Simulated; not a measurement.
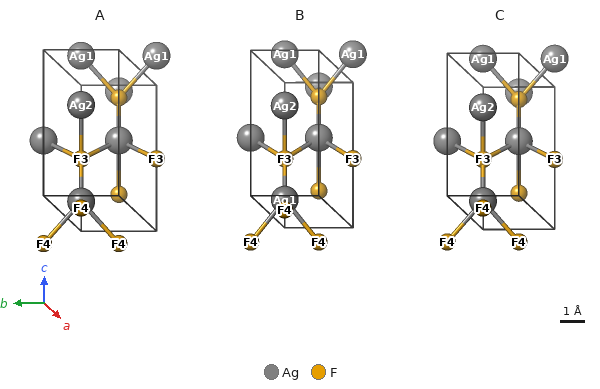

3 geometries from one relaxation of a crystal of AgF (built on the wurtzite type), in shuffled order. The picture is a ball-and-stick view of the cell of the calculation, seen from a free direction.

The calculation used DFT, LDA, plane waves, PAW. (plane-wave cutoff 420 eV; k-point mesh 12 × 12 × 4; occupations fermi dirac; smearing width 0.02 eV; no spin polarisation; cell and atoms relaxed; force threshold 0.005 eV/Å)

Question: Put them in the order of the run, from the start to the converged end.

Answer: A, C, B. They are steps 0, 1, 12, at +93.2 meV per atom, +16.0 meV per atom relative to the last. The energy falls by 93.2 meV per atom in 9 accepted moves (12 points after the start). The largest force component goes from 0.026 to 0.00025 eV/Å. The pressure goes from −8.73 to 0.00 GPa. The SCF was repeated 3 times at an unchanged geometry on a basis and grid sized afresh for the cell, which shifted the energy by 3.9 meV per atom at most. The largest moves relative to the cell, 0.041 Å, are those of Ag1, Ag2, F3 and F4. Ag1 goes along +c. Largest moves by element: Ag 0.041 Å, F 0.041 Å. The volume changes by −18.4 %, with a = b 3.227 → 2.921 Å (−9.5 %), c 7.447 → 7.422 Å (−0.3 %). Near-neighbour distances that change, for instance: Ag1–F3 2.180 → 2.091 Å, Ag1–F4 2.420 → 2.338 Å. Bond angles that change, for instance: F4–Ag1–F4 83.7° → 77.3°, Ag2–F3–Ag2 83.7° → 77.3°, F3–Ag1–F4 129.6° → 133.8°. The space group stays P6_3mc (No. 186). The run took 48 s on 2 threads of Arm Neoverse V1, with other jobs on the host, peak memory 0.37 GiB.
